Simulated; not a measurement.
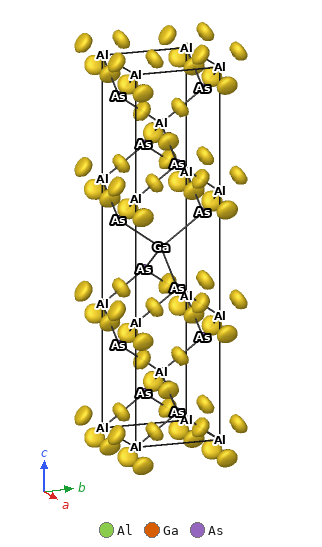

Al$_{5}$GaAs$_{6}$. Isosurface of the electron localisation function at 0.85 (yellow), seen slightly off an axis. Core shells and regions of very low density are left out. Sticks mark near contacts.

Space group P-4m2; a structure generated by program, which may or may not match a known phase.

Theory: DFT PBE, scalar-relativistic, plane waves, PAW.

In a PAW calculation such maps are meaningful between the atoms, not at the nuclei.

```
CELL_PARAMETERS angstrom
4.05415 0.00000 0.00000
0.00000 4.05415 0.00000
0.00000 0.00000 17.18172
ATOMIC_POSITIONS crystal
Al 0.00000 0.00000 0.66689
Al 0.50000 0.50000 0.83346
Al 0.00000 0.00000 0.00000
Al 0.50000 0.50000 0.16654
Al 0.00000 0.00000 0.33311
Ga 0.50000 0.50000 0.50000
As 0.50000 0.00000 0.91673
As 0.00000 0.50000 0.08327
As 0.50000 0.00000 0.24983
As 0.00000 0.50000 0.41605
As 0.50000 0.00000 0.58395
As 0.00000 0.50000 0.75017
```

**Describe the localisation domains.**

At this value the surface marks out 20 regions between bonded Al–As atoms (shared pairs), counted in one cell of 12 atoms. Regions shared between cells count once.

Values along some short contacts:
Al–As (2.48 Å): the ELF peaks at about 0.95 between the atoms: a covalent bond. Ga–As (2.49 Å): the ELF peaks at about 0.80 between the atoms: a shared electron pair.

**Does the calculation make it a metal, or give it a gap?**

It is gapped, with a Kohn–Sham gap of 1.4 eV on the k-point mesh, an upper bound to the gap of this method.

Run time: the PBE cell relaxation behind this (12 atoms in its input) took 36 s on 4 threads of Intel Xeon Platinum 8259CL (Skylake/Cascade Lake), with a peak memory of 1 GiB. The command was `dft run input.yaml --threads 4 --pin off --max-ram 8192MiB --backend cpu --events-out ev --progress --plain --runs-dir out`. The host was shared with other jobs. The program was a development build.
